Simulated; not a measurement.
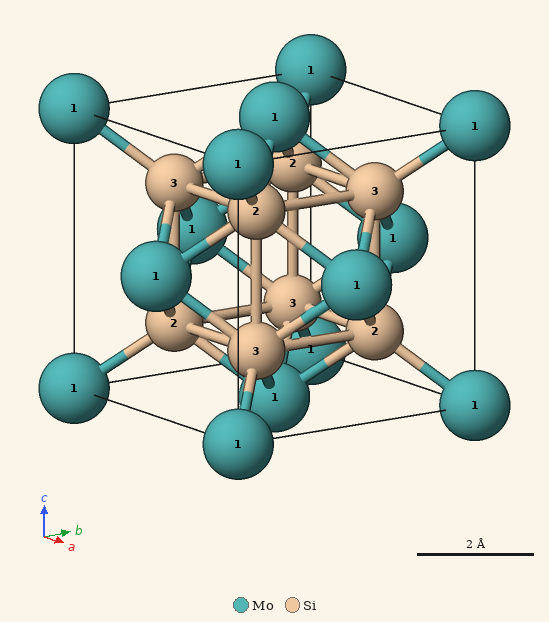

**Figure 1.** The input geometry (ball-and-stick view of the cell 4 times as large as that of the calculation, set on its symmetry axes, seen at an oblique angle; atoms are numbered from 1 in the order of the input). An atom can appear more than once, as a periodic image. Near neighbours in the periodic cell (some may lie outside the picture): Mo has 8 Si at 2.17 Å; Si has 4 Mo at 2.17 Å and 6 Si at 2.50 Å.

## Geometry relaxation, with input and output: MoSi$_{2}$

- system: MoSi$_{2}$ (Fm-3m, 3 atoms in the cell)
- method: DFT, PBE, all-electron LAPW, scalar-relativistic, no spin polarisation

It belongs to a series of runs on one base structure; here: fluorite relaxed under pressure, LAPW. Figures and captions count atoms from 1; the log counts them from 0 in places.

### What the program printed
```
The last accepted step is kept in [file] (removed where the run ends without a failure and the disk answers)
LAPW: plane waves up to 10.254 Å⁻¹, error target 5.0e-4 eV per atom; small_component_spin mean_spin; Si in spheres of 0.983 Å, 12 of its electrons in bands, Dirac shells []; Mo in spheres of 1.120 Å, 32 of its electrons in bands, Dirac shells [] (how accurate: hamiltonian.pseudopotentials.lapw.basis_error, Limitations)
Engine: dft, x86_64-unknown-linux-gnu
Pseudopotentials: kind: all_electron
Pseudopotential: Mo, LAPW, valence charge 32, lapw/all_electron/scalar/gaussian/Mo, Koelling and Harmon's equation, gaussian nucleus
Pseudopotential: Si, LAPW, valence charge 12, lapw/all_electron/scalar/gaussian/Si, Koelling and Harmon's equation, gaussian nucleus
Functional definition: PBE
  parameter kappa = 0.804
  parameter beta = 0.06672455060314922
  exchange = pbe_x(kappa = kappa, mu = beta*pi^2/3)
  correlation = pbe_c(beta = beta)
Crystal: 3 atoms, lattice volume = 31.347 Å³
Basis set: ecut = 400.5956955636546 eV, 537 PW (Γ), exchange–correlation at level 2
Bands: 34, of which v1, the nominal top of the filled ones, is band 28 counted from 1 (27 counted from 0)
Symmetry: 48 space group operations
Space group: Fm-3m (ITA 225), of the structure as read, at distance tolerance 3.2e-5 Å
k-points: 56 of 1331
Non-local potential: Mo, projectors of the file, none
Non-local potential: Si, projectors of the file, none
Initial density: superposition of atomic densities (chi_scale 0.1, normalization cell, long waves kept (reshape's long-wave potential 0.00 eV rms))
Initial wavefunctions: plane waves of lowest kinetic energy (no species holds an atomic orbital)
Functional: x = pbe(κ = 0.804, μ = 0.2195149727645171), c = pbe(β = 0.06672455060314922)
iter 1 solved again at ethr=1.03e-3 eV; its pass at ethr=1.00e-1 eV (dr2=5.78e-1 eV) is discarded
SCF iter   1: F=—  HF=-125955.254530 eV  |F-HF|=—  |Δ(HF+E_count)|=         —  Δρ=4.57e-2  dr2=5.80e-1  ethr=1.03e-3  ⟨swp⟩=2.0  Hψ=12964  notcnv=0
preconditioner: auto → Kerker (q_TF=auto, 3.005 Å⁻¹)  [metal: Δε(μ)=0.171 eV  Ē_g=11.141 eV  σ=0.080 eV  W_gap=0.48  n_scr=14 (ndim 8)  ℏωp=24.8 eV  f_vac=0.000  D(μ)=0.87/eV (n_scr^D=8)]
SCF iter   2: F=—  HF=-125955.145416 eV  |F-HF|=—  |Δ(HF+E_count)|=   1.09e-1  Δρ=3.17e-2  dr2=3.64e-1  ethr=1.03e-3  ⟨swp⟩=2.0  Hψ=5380  notcnv=0
SCF iter   3: F=—  HF=-125955.057430 eV  |F-HF|=—  |Δ(HF+E_count)|=   8.80e-2  Δρ=1.29e-2  dr2=5.87e-2  ethr=6.50e-4  ⟨swp⟩=2.0  Hψ=5657  notcnv=0
SCF iter   4: F=—  HF=-125955.030871 eV  |F-HF|=—  |Δ(HF+E_count)|=   2.66e-2  Δρ=5.31e-3  dr2=1.15e-2  ethr=1.05e-4  ⟨swp⟩=2.0  Hψ=5362  notcnv=0
iter 5 solved again at ethr=1.48e-6 eV; its pass at ethr=2.05e-5 eV (dr2=8.28e-4 eV) is discarded
SCF iter   5: F=—  HF=-125955.028802 eV  |F-HF|=—  |Δ(HF+E_count)|=         —  Δρ=1.79e-3  dr2=8.28e-4  ethr=1.48e-6  ⟨swp⟩=2.0  Hψ=9401  notcnv=0
the basis was enlarged: its passes take 266.3 KiB over the memory plan, 2 of 2 planned eigensolver slots
SCF iter   6: F=—  HF=-125955.029182 eV  |F-HF|=—  |Δ(HF+E_count)|=   3.79e-4  Δρ=5.96e-4  dr2=9.14e-5  ethr=1.48e-6  ⟨swp⟩=3.0  Hψ=5479  notcnv=0
SCF iter   7: F=—  HF=-125955.029213 eV  |F-HF|=—  |Δ(HF+E_count)|=   3.17e-5  Δρ=7.25e-5  dr2=1.13e-6  ethr=1.63e-7  ⟨swp⟩=3.0  Hψ=5648  notcnv=0
SCF iter   8: F=-125955.029214 eV  HF=-125955.029214 eV  |F-HF|=4.13e-8  |Δ(HF+E_count)|=   6.80e-7  Δρ=1.80e-5  dr2=5.00e-8  ethr=2.02e-9  ⟨swp⟩=3.0  Hψ=5622  notcnv=0
SCF 1 converged in 8 iterations: F = -125955.029214 eV  dr2 = 5.00e-8
relax step   1: F+E_penalty+E_count = -125955.02921412 eV  Δ(F+E_penalty+E_count) = +0.000e0 eV  max|allowed force component| = 1.542e-18 eV/Å  Δτ_max = 0.0000 Å  P = +160.006 GPa  Ω = 31.347 Å³  (8 SCF iters, accepted)
Initial density: handed on by an earlier stage of this run
Initial wavefunctions: those handed on with the density
iter 1 solved again at ethr=3.78e-11 eV; its pass at ethr=1.00e-1 eV (dr2=2.12e-8 eV) is discarded
SCF iter   1: F=—  HF=-125955.029214 eV  |F-HF|=—  |Δ(HF+E_count)|=         —  Δρ=1.31e-5  dr2=2.11e-8  ethr=3.78e-11  ⟨swp⟩=5.0  Hψ=9347  notcnv=0
preconditioner: auto → LDOS  [metal: Δε(μ)=0.145 eV  Ē_g=11.076 eV  σ=0.080 eV  W_gap=0.42  n_scr=14 (ndim 8)  ℏωp=24.8 eV  f_vac=0.012  D(μ)=0.89/eV (n_scr^D=8)  β→1.0]
iter 2 solved again at ethr=1.00e-12 eV; its pass at ethr=3.77e-11 eV (dr2=4.41e-10 eV) is discarded
SCF iter   2: F=-125955.029214 eV  HF=-125955.029214 eV  |F-HF|=3.35e-8  |Δ(HF+E_count)|=   1.03e-8  Δρ=1.75e-6  dr2=4.42e-10  ethr=7.05e-12 (applied; sched 1.00e-12)  ⟨swp⟩=2.0  Hψ=9638  notcnv=0
SCF 2 converged in 2 iterations: F = -125955.029214 eV  dr2 = 4.42e-10
relax step   2: F+E_penalty+E_count = -125955.02921417 eV  Δ(F+E_penalty+E_count) = -4.498e-8 eV  max|allowed force component| = 1.542e-18 eV/Å  Δτ_max = 0.0000 Å  P = +160.006 GPa  Ω = 31.347 Å³  stress off target by 6.31e-3 GPa  SCF on the basis re-selected at this cell (its energy is not comparable with the rows above)  (2 SCF iters)
```

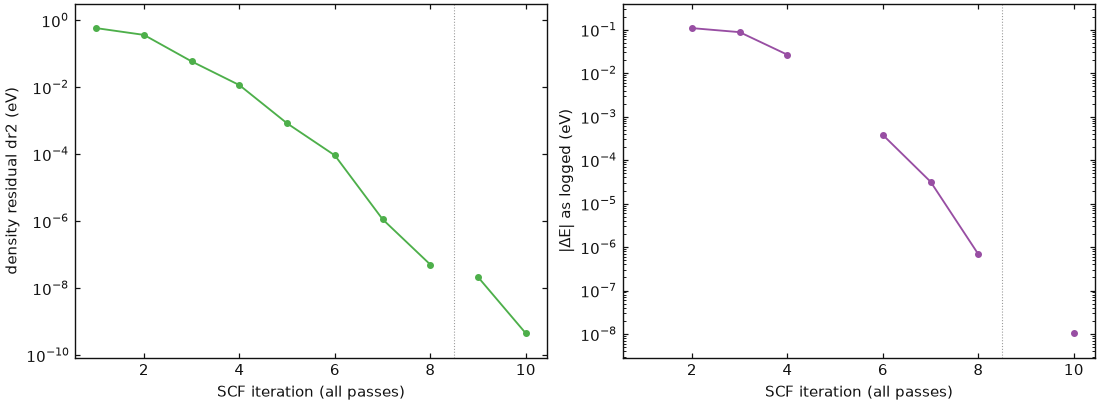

**Figure 2.** Convergence of the self-consistent field: density residual dr2 and size of the energy change against the SCF iteration. The dotted lines part the SCF passes of the relaxation: geometry steps, rejected trials and re-solves on a re-selected basis. The passes take 8 and 2 iterations.

```
basis re-selected at this cell: Δ(F+E_penalty+E_count) = -4.498e-8 eV, ΔP = +0.000 GPa vs the last step (what re-selecting the basis moved, after the strain that the cell walked since its last selection, with what the two solves' SCF thresholds leave and, on support functions, any second-order correction that the steps lacked; it is no measure of the basis error at this ecutwfc). This SCF's stress stands 6.31e-3 GPa from its target on what of the cell is left free (relax.cell.stress_tol is 8.00e-2 GPa) and its largest allowed force component is 1.54e-18 eV/Å (relax.f_tol is 5.00e-3 eV/Å): within both
SCF converged after 2 iterations
Free energy (F): -125955.029214 eV
Harris-Foulkes:  -125955.029214 eV  (|F-HF|=3.35e-8)
Internal energy: -125955.008677 eV  (E = F + TS)
E sigma→0 (E₀):  -125955.018945 eV
Entropy (-TS):   -0.020538 eV (-6.846 meV/atom)
Fermi energy:    23.873094 eV
--- Per-component energies (eV) ---
  E_band       = -6040.689764
  E_kinetic    = 130090.812547
  E_xc         = -4529.804837
  E_electrostatic = -251516.016387  (all electrons and nuclei)
  E_smearing   = -0.020538  (= −TS)
  E_closure    = 0.000000  (closes the sum)
  E_atoms      = -125940.636991  (free atoms, spherical and without spin; not in F)
  Σ components = -125955.029214   (vs F -125955.029214, Δ=0.00e0)
  Basis errors (estimates in eV, not in F): energy 2.0e-4 per atom: plane waves 1.8e-4 (1.0e-4 summed), levels above the bands 1.4e-47, relativity 3.9e-8, radial functions 1.8e-5, core shells 2.2e-13; eigenvalues (radial functions only) 4.7e-7; not estimated: angular momenta, meshes, grids; target (lapw.basis_error) 5.0e-4; muffin-tin radii Si 0.983 Å, Mo 1.120 Å
--- Forces (eV/Å), atoms counted from 1 ---
  atom   1  Mo    -0.00000000     0.00000000     0.00000000
  atom   2  Si    -0.00000000    -0.00000000     0.00000000
  atom   3  Si    -0.00000000     0.00000000    -0.00000000
  max |Σ_I F_I| component: 1.45e-18 eV/Å
--- Stress (GPa, compression-positive) ---
      160.006309       0.000000       0.000000
        0.000000     160.006309       0.000000
        0.000000       0.000000     160.006309
  P = ⅓ Tr σ = 160.0063 GPa (1600.063 kbar)
--- Band table (eV; the first three rows and the last of 56) ---
  k-point 0: bands = ["-447.0954", "-349.8019", "-349.8019", "-349.8019", "-191.6573", "-191.6573", "-191.6507", "-191.6507", "-191.6507", "-110.7561", "-110.7511", "-66.7849", "-66.7849", "-66.7849", "-66.7721", "-66.7721", "-66.7721", "-36.2039", "-10.8095", "-10.8095", "-10.8095", "8.9449", "16.6771", "16.6771", "16.6771", "20.8522", "20.8522", "24.5381", "27.4084", "27.4084", "27.4084", "32.0255", "32.0255", "32.0255"]
  k-point 1: bands = ["-447.0954", "-349.8019", "-349.8019", "-349.8019", "-191.6573", "-191.6573", "-191.6507", "-191.6507", "-191.6507", "-110.7560", "-110.7512", "-66.7847", "-66.7847", "-66.7847", "-66.7724", "-66.7723", "-66.7723", "-36.2019", "-10.8349", "-10.8129", "-10.8129", "9.1289", "16.4461", "16.7751", "16.7751", "20.7094", "20.7094", "24.9601", "27.0875", "27.8508", "27.8508", "30.4639", "31.2605", "31.2605"]
  k-point 2: bands = ["-447.0954", "-349.8019", "-349.8019", "-349.8019", "-191.6573", "-191.6573", "-191.6507", "-191.6507", "-191.6507", "-110.7557", "-110.7515", "-66.7840", "-66.7839", "-66.7839", "-66.7732", "-66.7731", "-66.7731", "-36.1967", "-10.9022", "-10.8219", "-10.8219", "9.6543", "15.9012", "17.0202", "17.0202", "20.4736", "20.4736", "25.6333", "26.5577", "28.6370", "28.8776", "28.8776", "29.7969", "29.7969"]
  k-point 55: bands = ["-447.0954", "-349.8019", "-349.8019", "-349.8019", "-191.6573", "-191.6573", "-191.6507", "-191.6507", "-191.6507", "-110.7537", "-110.7535", "-66.7876", "-66.7868", "-66.7798", "-66.7775", "-66.7706", "-66.7701", "-36.1714", "-11.0261", "-11.0062", "-10.9132", "14.2597", "14.5319", "15.4502", "17.3807", "20.7960", "20.8128", "22.1039", "23.5696", "26.0899", "30.3739", "30.3955", "31.9297", "32.7557"]
--- Relaxed structure (1 steps of the walk, 1 accepted, 1 SCFs on fresh bases) ---
  F+E_penalty+E_count = -125955.02921417 eV   max|allowed force component| = 1.542e-18 eV/Å   (the final SCF, on the basis selected at the relaxed cell)
  cell:  # Å, volume = 31.3473 Å³
    - [0.0, 2.5025911635, 2.5025911635]
    - [2.5025911635, 0.0, 2.5025911635]
    - [2.5025911635, 2.5025911635, 0.0]
  atoms:
    - { symbol: Mo, position: [0.0, 0.0, 0.0] }
    - { symbol: Si, position: [0.25, 0.25, 0.25] }
    - { symbol: Si, position: [0.75, 0.75, 0.75] }
```

### Trajectory as extended XYZ (Å, eV, eV/Å), 2 frames, from step=1 to step=2
```
3
Lattice="0.0000 2.5026 2.5026 2.5026 0.0000 2.5026 2.5026 2.5026 0.0000" Properties=species:S:1:pos:R:3:forces:R:3 step=1 energy=-125955.02921 pressure_GPa=160.01
Mo    0.0000    0.0000    0.0000    0.0000   0.0000   0.0000
Si    1.2513    1.2513    1.2513    0.0000   0.0000   0.0000
Si    3.7539    3.7539    3.7539    0.0000   0.0000   0.0000
3
Lattice="0.0000 2.5026 2.5026 2.5026 0.0000 2.5026 2.5026 2.5026 0.0000" Properties=species:S:1:pos:R:3:forces:R:3 step=2 energy=-125955.02921 pressure_GPa=160.01
Mo    0.0000    0.0000    0.0000    0.0000   0.0000   0.0000
Si    1.2513    1.2513    1.2513    0.0000   0.0000   0.0000
Si    3.7539    3.7539    3.7539    0.0000   0.0000   0.0000
```

This output came from the following input.

### The input
```yaml
crystal:
  lattice:
    - [0.0, 2.5025911635, 2.5025911635]
    - [2.5025911635, 0.0, 2.5025911635]
    - [2.5025911635, 2.5025911635, 0.0]
  atoms:
    - { symbol: Mo, position: [0.0, 0.0, 0.0] }
    - { symbol: Si, position: [0.25, 0.25, 0.25] }
    - { symbol: Si, position: [0.75, 0.75, 0.75] }
kpoints:
  mp_grid: { grid: [11, 11, 11] }
scf:
  occupations: { method: fermi_dirac, width: 0.08 }
hamiltonian:
  xc: pbe
  pseudopotentials: { kind: all_electron, lapw: { basis_error: 0.0005 } }
output:
  forces: true
  stress: true
  eigenvalues: true
relax:
  f_tol: 0.005
  max_steps: 12
  cell: { p_target: 160.0, stress_tol: 0.08 }
```

Launched with:
```bash
dft run input.yaml --threads 2 --pin off --max-ram 5120MiB --backend cpu --events-out ev --progress --plain --runs-dir out
```

### Summary

```csv
quantity,value
outcome,converged
space group (tolerance 0.01 Å),Fm-3m (225)
electrons in bands,56
free energy,−125955.0292 eV
Fermi energy,23.873 eV
pressure,160.01 GPa
final volume,31.35 Å³
largest force (length of the vector) at the end,under 0.001 eV/Å
final cell,"a = 3.539 Å, b = 3.539 Å, c = 3.539 Å, α = 60.00°, β = 60.00°, γ = 60.00°"
hardware,"2 threads of AMD EPYC (Zen 3), 32 GiB of memory available, shared host"
wall time,38 s (CPU time 74 s)
peak memory,0.5 GiB
```

### Notes

The cell was relaxed to the target pressure of the input; what is minimised is then the enthalpy E + pV.
